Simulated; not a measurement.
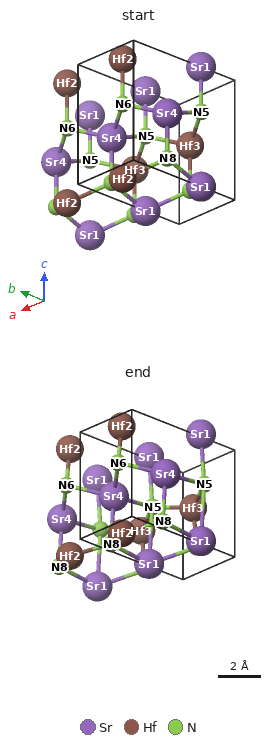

The structure of crystalline SrHfN$_{2}$ (a generated structure, set up in Pmc2_1) before (top) and after (bottom) a relaxation, at one scale.

A ball-and-stick model of the cell of the calculation, repeated 2 × 1 × 1 with one cell outlined, seen from a free direction.

Computed with DFT, PBEsol, plane waves, PAW. (plane-wave cutoff 420 eV; k-point mesh 6 × 4 × 4; occupations fermi dirac; smearing width 0.03 eV; no spin polarisation; cell and atoms relaxed; force threshold 0.01 eV/Å; at most 120 steps)

Summarise the run.

Over 9 accepted moves (11 points after the start) the energy falls by 5.873 eV per cell of the calculation. Largest force component: 3.6 eV/Å at the start, 0.0068 eV/Å at the end. The pressure goes from −15.63 to 0.02 GPa. At 2 points the geometry stayed and the basis and grid were re-selected for the new cell (energy shift of 16.8 meV per cell of the calculation at most each time). The largest moves relative to the cell, 0.41 Å, are those of N atoms. By element the largest moves are N 0.41 Å, Sr 0.14 Å, Hf 0.10 Å. The volume changes by −15.4 %, with a 3.899 → 3.636 Å (−6.7 %), b 6.753 → 6.864 Å (+1.6 %), c 6.367 → 5.681 Å (−10.8 %). Among the contacts that change: N–Sr 3.979 → 3.098 Å, Hf–Sr 3.899 → 3.504 Å, Hf–N 2.388 → 2.018 Å, Hf–N 2.388 → 2.103 Å. New near contacts form, among them: N–Sr (3.98 → 3.10 Å). Bond angles that change, for instance: Sr–N–Sr 109.5° → 90.9°, N–Sr–N 109.5° → 124.2°, N–Sr–N 109.5° → 96.3°. The space group stays Pmc2_1 (No. 26). Cost: 120 s on 4 threads of Arm Neoverse V1, with other jobs on the host, peak memory 0.64 GiB.
